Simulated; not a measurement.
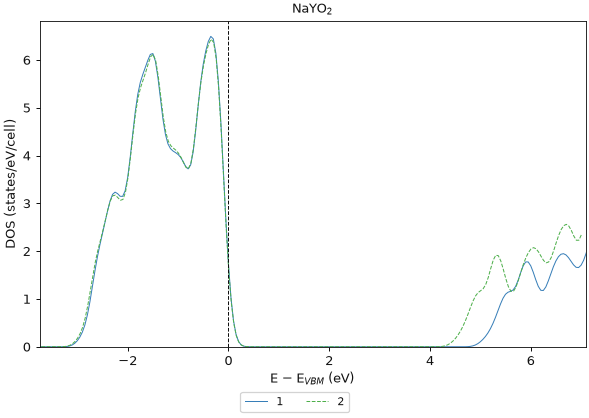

Total densities of states of NaYO₂, space group R-3m, 4 atoms in the cell, epitaxial (xy) strain −2.1%, by two methods on the same cell. The curves are built from the levels of the k mesh with Gaussians 0.3 eV wide, which also blur the band edges. Each is counted from its own valence-band top.

### Which curve is which? The methods: PBE, r2SCAN.

1 is r2SCAN; 2 is PBE. r2SCAN gives a gap of 5.06 eV and PBE gives a gap of 4.50 eV.

Settings. r2SCAN: DFT, r2SCAN, plane waves, PAW, no spin polarisation, 8×8×8 k mesh, 500 eV cutoff. PBE: DFT, PBE, plane waves, PAW, no spin polarisation, 8×8×8 k mesh, 420 eV cutoff, Fermi-Dirac smearing of 0.02 eV.

Wall times with 4 atoms in the input: PBE single point, 1 s; r2SCAN single point, 3 s. They ran on 4 threads (processor not recorded). Each time covers all that its run computed. The program was a development build.
